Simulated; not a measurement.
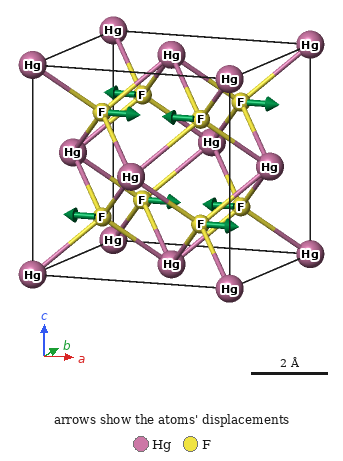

Phonons of a crystal of HgF$_{2}$ (a generated structure), at the zone centre. The optical levels lie at 164 (×3), 221 (×3) cm⁻¹. One mode is drawn. The green arrows give the relative displacements of the atoms. The picture is a ball-and-stick view of the conventional cell (4 times the calculation's cell), seen slightly off an axis. Lengths and directions refer to the drawn axes.

These are results of DFT PBE, scalar-relativistic, plane waves, PAW, not measurements. (plane-wave cutoff 420 eV; k-point mesh 8 × 8 × 8; occupations fixed; no spin polarisation)

Frequencies are those without the non-analytic (LO–TO) term.

Q: To which level does it belong?

A: The level at 221 cm⁻¹. This is the T₂g mode (triply degenerate; one member of the set is drawn), the highest optical level, Raman-active by symmetry. The Hg atoms stay at rest; atoms of one kind move against one another, with no net shift of their sublattice.

The PBE phonon run behind this took 2.7 min of wall time on one thread of Arm Neoverse V2, with a peak memory of 0.7 GiB. Command: `dft run input.yaml --threads 1 --pin off --max-ram 2048MiB --backend cpu --events-out ev --progress --plain --runs-dir out`. The host was shared with other jobs. The program was a development build.
